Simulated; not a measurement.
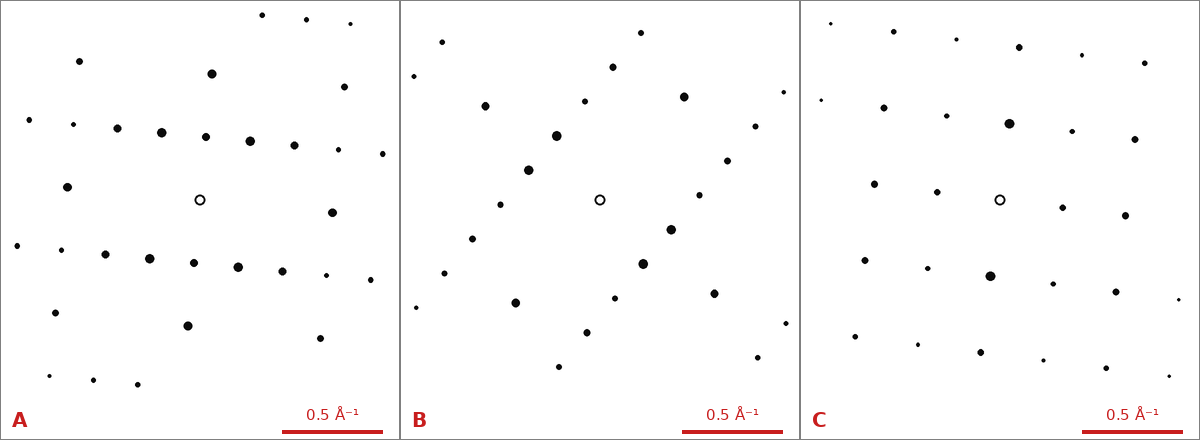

Computed electron diffraction patterns, 120 kV, single scattering only, B = 0.5 Å².

All three come from Sc, space group P6/mmm (No. 191), a = 5.20 Å, c = 3.16 Å (hexagonal axes). Structure: the input geometry of an electronic-structure calculation (not necessarily at equilibrium); the starting structure was generated, so it need not be a known form of this composition.

**Assign the zone axes [100], [101], [210] to A, B and C.**

A is [100]: rectangular net of 0 1 0 (itself too weak to see) at d = 4.51 Å and 0 0 1 at d = 3.16 Å, at 90.0°. B is [101]: centred rectangular net of 0 1 0 (itself too weak to see) at d = 4.51 Å and 1 0 -1 at d = 2.59 Å, at 73.3°. C is [210]: rectangular net of 0 0 1 at d = 3.16 Å and 1 -2 0 at d = 2.60 Å, at 90.0°.

Time and hardware: a run of the calculation behind this took 31 s of wall time on 2 threads of Intel Xeon Platinum 8375C (Ice Lake). Shared host; development build.
